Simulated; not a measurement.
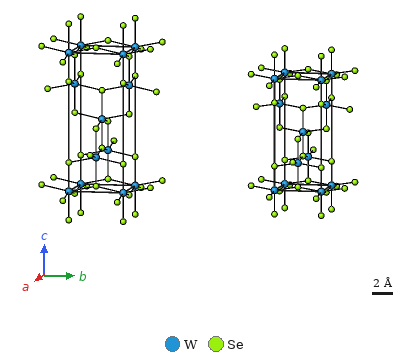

Two geometries of a crystal of WSe$_{2}$ (built on the anatase type), drawn at one scale. One is the start of a relaxation, the other its converged end. Style: ball-and-stick. Shown: the conventional cell (2 times the calculation's cell), slightly off an axis. Lengths and directions refer to the drawn axes.

Level of theory: DFT, PBE, plane waves, PAW. Settings: plane-wave cutoff 420 eV; k-point mesh 6 × 6 × 6; occupations fermi dirac; smearing width 0.02 eV; no spin polarisation; cell and atoms relaxed; force threshold 0.005 eV/Å.

Which of the two is the end point?

The right one is the relaxed one. Over 10 accepted moves (12 points after the start) the energy falls by 1274 meV per atom. The largest force component goes from 1.4 to 0.00047 eV/Å. Pressure: −15.32 GPa at the start and −0.01 GPa at the end. The line search rejected the trial step at point 8 of the run, counted from 0. At 1 point the geometry stayed and the basis and grid were re-selected for the new cell (energy shift of 0.8 meV per atom at most each time). The largest moves relative to the cell, 0.083 Å, are those of Se atoms. W stays in place. Cell: a = b 5.818 → 5.003 Å (−14.0 %), c 14.604 → 11.753 Å (−19.5 %). Volume −40.5 %. Among the contacts that change: Se–W 3.038 → 2.527 Å, Se–Se 3.787 → 3.277 Å, Se–W 2.973 → 2.535 Å. Among the angles between lasting bonds that change: W–Se–W 156.2° → 161.3°, Se–W–Se 156.2° → 161.3°, W–Se–W 101.9° → 99.3°. The space group stays I4_1/amd (No. 141).

Time and hardware: the PBE relaxation behind this (6 atoms in its input) needed 1.8 min on 2 threads of AMD EPYC 7R13 (Zen 3), with a peak memory of 1 GiB. Command: `dft run input.yaml --threads 2 --pin off --max-ram 20275MiB --backend cpu --events-out ev --progress --plain --runs-dir out`. The host was shared, and the program was a development build.
